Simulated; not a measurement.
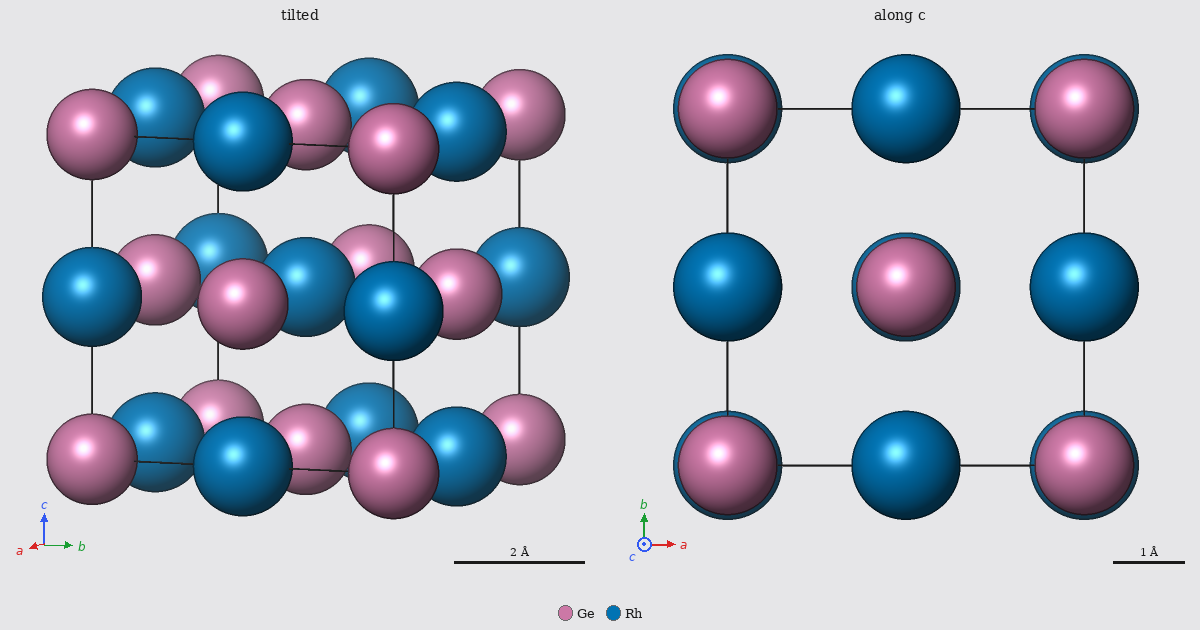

The image is a spheres-only drawing of a crystal, viewed slightly off an axis and along the c axis. Lines trace the edges of the conventional unit cell. Cell: a = 5.06 Å, b = 5.06 Å, c = 5.06 Å, α = 90.00°, β = 90.00°, γ = 90.00°.

The structure comes from a structure type filled with these elements by a generator (whether the compound takes this form wasn't checked). Earlier steps of the study may have refined or changed the cell and positions. It went into a calculation with the program.

Question: Caption:

Answer: This is GeRh. The symmetry is that of Fm-3m (No. 225), on a face-centred cubic lattice. The arrangement is known as rock salt (NaCl type). With Z = 4, the cell contains 4 Ge, 4 Rh. The coordination shell of Ge holds six Rh in an octahedral arrangement at about 2.5 Å. Rh is linked to six Ge in an octahedral arrangement at about 2.5 Å.

Method used: unnamed code, DFT PBE, scalar-relativistic, plane waves, PAW. It ran with plane-wave cutoff 420 eV, k-points about 0.12 Å⁻¹ apart, Gaussian smearing of 0.1 eV, no spin polarisation.

Question: How large a gap does the method give, if there is one?

Answer: A metal: bands cross the Fermi level.

Question: State the Bader charges by element.

Answer: Ge +0.38 e; Rh -0.38 e.

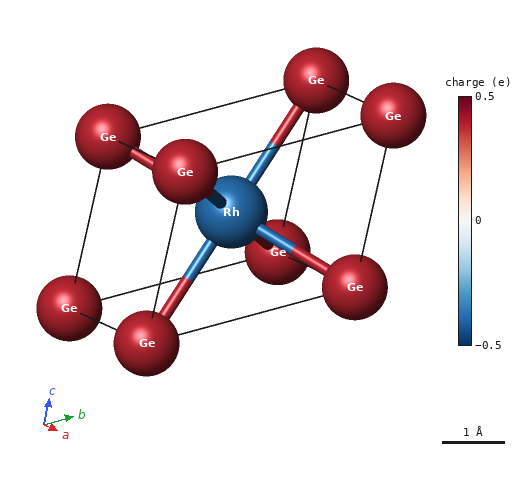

The atoms coloured by those charges. The run's cell of 2 atoms is drawn, so axes and origin can differ from the first picture.

Question: Can this geometry be taken as optimised?

Answer: Yes. All forces vanish to within 0.01 eV/Å. The pressure is 0.0 GPa, close to zero.

The PBE single point behind this (2 atoms in its input) took 27 s (wall time) on one thread of Arm Neoverse V1, with a peak memory of 0.41 GiB. The command was `dft run input.yaml --threads 1 --pin off --max-ram 2048MiB --backend cpu --events-out ev --progress --plain --runs-dir out`. The host was shared, so the time is rough. The program was a development build.
